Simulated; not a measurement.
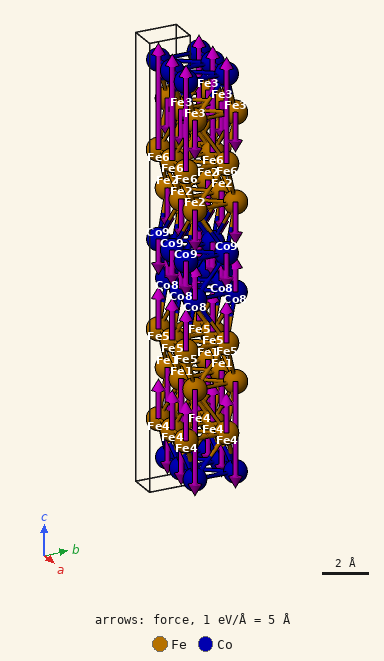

Starting geometry of solid Fe$_{3}$Co$_{2}$ (a generated structure, set up in P6_3/mmc) (coarse preliminary run) with the computed forces as purple arrows. Style: ball-and-stick. Shown: the cell of the calculation, repeated 3 × 2 × 1 with one cell outlined, slightly off an axis.

Computed with an electronic-structure code, DFT PBE, scalar-relativistic, plane waves, PAW.

Input file:
```yaml
crystal:
  lattice:
    - [2.49991072, 0.0, 0.0]
    - [-1.24995536, 2.16498619, 0.0]
    - [0.0, 0.0, 20.29303079]
  atoms:
    - { symbol: Fe, position: [0.33333333, 0.66666667, 0.25], spin: 4.0 }
    - { symbol: Fe, position: [0.33333333, 0.66666667, 0.65], spin: 4.0 }
    - { symbol: Fe, position: [0.33333333, 0.66666667, 0.85], spin: -4.0 }
    - { symbol: Fe, position: [0.66666667, 0.33333333, 0.15], spin: -4.0 }
    - { symbol: Fe, position: [0.66666667, 0.33333333, 0.35], spin: 4.0 }
    - { symbol: Fe, position: [0.66666667, 0.33333333, 0.75], spin: 4.0 }
    - { symbol: Co, position: [0.33333333, 0.66666667, 0.05], spin: -3.0 }
    - { symbol: Co, position: [0.33333333, 0.66666667, 0.45], spin: 3.0 }
    - { symbol: Co, position: [0.66666667, 0.33333333, 0.55], spin: 3.0 }
    - { symbol: Co, position: [0.66666667, 0.33333333, 0.95], spin: -3.0 }
basis:
  ecutwfc: 420
kpoints:
  mp_grid: { grid: [6, 6, 1] }
hamiltonian:
  xc: pbe
scf:
  occupations: { method: gaussian, width: 0.1 }
  lower_state_search: "off"
output:
  forces: true
  stress: true
  eigenvalues: true
  populations: true
magnetization:
  spin_polarized: true
relax:
  adjacent_minimum: "off"
  f_tol: 0.04
  max_steps: 70
  cell: { stress_tol: 0.4 }
```

Run as
```bash
dft run input.yaml --threads 1 --pin off --max-ram 2560MiB --backend cpu --events-out ev --progress --plain --runs-dir out
```

What follows when this structure is relaxed?

It isn't relaxed: the largest force vector, on Fe atoms, is 0.97 eV/Å. The final displacements follow the starting forces only in part (cosine between the two patterns 0.65). Over 3 accepted moves (4 points after the start) the energy falls by 16.2 meV per atom. The largest force component goes from 0.97 to 0.029 eV/Å. The pressure goes from 0.49 to 0.02 GPa. At 1 point the geometry stayed and the basis and grid were re-selected for the new cell (energy shift of 0.1 meV per atom at most each time). The largest moves relative to the cell, 0.13 Å, are those of Fe1 and Fe6. Fe1 goes along −c. By element the largest moves are Fe 0.13 Å, Co 0.03 Å. The volume changes by +0.4 %, with a = b 2.500 → 2.480 Å (−0.8 %), c 20.293 → 20.698 Å (+2.0 %). Among the contacts that change: Fe1–Fe5 2.490 → 2.600 Å, Fe2–Co9 2.490 → 2.562 Å, Fe1–Fe4 2.490 → 2.450 Å, Co10–Co10 2.500 → 2.480 Å. The space group (tolerance 0.01 Å) goes from P6_3/mmc (No. 194) to P-3m1 (No. 164). Cost: 51 s on 1 thread of Intel(R) Xeon(R) 6975P-C (Granite Rapids) (shared host), peak memory 0.63 GiB.

Limits of the set-up: the k-point mesh may be coarse for a cell with partly filled bands.
